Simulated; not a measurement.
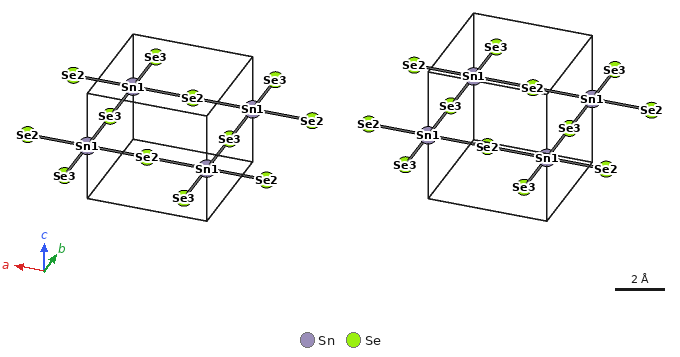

Two geometries of a crystal of SnSe2 (a generated structure, set up in P4/mmm), drawn at one scale. One is the start of a relaxation, the other its converged end. Style: ball-and-stick. Shown: the cell of the calculation, from a free direction.

Computed with DFT PBE, scalar-relativistic, plane waves, PAW. Settings: plane-wave cutoff 420 eV; k-point mesh 10 × 10 × 10; occupations gaussian; smearing width 0.1 eV; no spin polarisation; cell and atoms relaxed; force threshold 0.01 eV/Å; at most 80 steps.

> Which geometry has the lower energy?

The right one is the relaxed one. The atoms keep their places relative to the cell (all moves are under 0.005 Å). Cell: a = b 5.303 → 5.267 Å (−0.7 %), c 5.019 → 6.048 Å (+20.5 %). Volume +18.9 %. Near-neighbour distances that change, for instance: Sn1–Se2 2.651 → 2.634 Å. The space group stays P4/mmm (No. 123). After 8 accepted moves (10 points after the start) the energy has fallen by 7.9 meV per atom. All forces vanish by symmetry, so only the cell relaxes. Pressure: −0.41 GPa at the start and 0.01 GPa at the end. The SCF was repeated twice at an unchanged geometry on a basis and grid sized afresh for the cell, which shifted the energy by 0.9 meV per atom at most.

Limits of the set-up: without a dispersion correction the spacing of layers or molecules that only dispersion holds together is unreliable.

Cost: a run of the PBE cell relaxation behind this (3 atoms in its input) took 5.8 min of wall time on one thread of Arm Neoverse V2, with a peak memory of 0.71 GiB. Command: `dft run input.yaml --threads 1 --pin off --max-ram 2560MiB --backend cpu --events-out ev --progress --plain --runs-dir out`. The host was shared, so the time is rough. The program was a development build.
